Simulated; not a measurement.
This input was run:

```
crystal:
  lattice:
    - [0.0, 4.19010852, 4.19010852]
    - [4.19010852, 0.0, 4.19010852]
    - [4.19010852, 4.19010852, 0.0]
  atoms:
    - { symbol: Ru, position: [0.0, 0.0, 0.0], spin: 3.0 }
    - { symbol: Lu, position: [0.5, 0.5, 0.5] }
    - { symbol: Sr, position: [0.25, 0.25, 0.25] }
    - { symbol: Sr, position: [0.75, 0.75, 0.75] }
    - { symbol: O, position: [0.762523034, 0.237476966, 0.237476966] }
    - { symbol: O, position: [0.237476966, 0.762523034, 0.762523034] }
    - { symbol: O, position: [0.237476966, 0.762523034, 0.237476966] }
    - { symbol: O, position: [0.762523034, 0.237476966, 0.762523034] }
    - { symbol: O, position: [0.237476966, 0.237476966, 0.762523034] }
    - { symbol: O, position: [0.762523034, 0.762523034, 0.237476966] }
kpoints:
  mp_grid: { grid: [5, 5, 5], shift: [0, 0, 0] }
  band_path:
    path:
      - [0.0, 0.0, 0.0]
      - [0.5, 0.0, 0.5]
      - [0.625, 0.25, 0.625]
      - [0.375, 0.375, 0.75]
      - [0.0, 0.0, 0.0]
      - [0.5, 0.5, 0.5]
      - [0.5, 0.25, 0.75]
      - [0.5, 0.0, 0.5]
    npoints: 8
magnetization:
  spin_polarized: true
scf:
  occupations: { method: fermi_dirac, width: 0.0293 }
  lower_state_search: "off"
  max_iter: 200
hamiltonian:
  pseudopotentials: { kind: paw }
  xc: pbe
basis:
  ecutwfc: 420
  fft_grid_basis: typed
output:
  forces: true
  stress: true
  eigenvalues: true
  bader: true
  populations: true
  elf: true
  write_potential: true
  volumetric_format: npy
  dos:
    e_range: [-12, 8]
    de: 0.05
    projected: { site_lists: { Lu: [Lu], O: [O], Ru: [Ru], Sr: [Sr] } }
checkpoint:
  read: saved_state
```

What Bader charges does it give?

The Bader charges are Lu +2.11 e, Ru +1.98 e, Sr +1.62 e and O −1.22 e. Summed over the cell, Sr gives up most (3.2 e) and O takes most (7.3 e). The largest moments sit on Ru, up to 2.0 μB; the cell's net moment is 3.0 μB.

The structure was built from a prototype or by substitution, so it need not be a known phase. The cell is at −8 GPa in this functional. Spin-orbit coupling is left out, which matters for Lu.

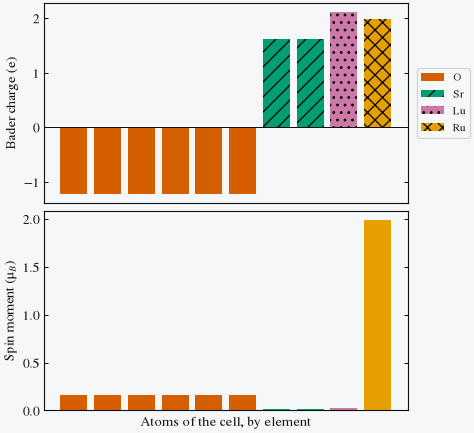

Bader charges of the atoms (positive: electrons lost), with their spin moments below.

(Drawn from a calculation with the program.)

The run behind this (10 atoms in its input) took 64 s (wall time) on 2 threads (processor not recorded). The program was a development build.
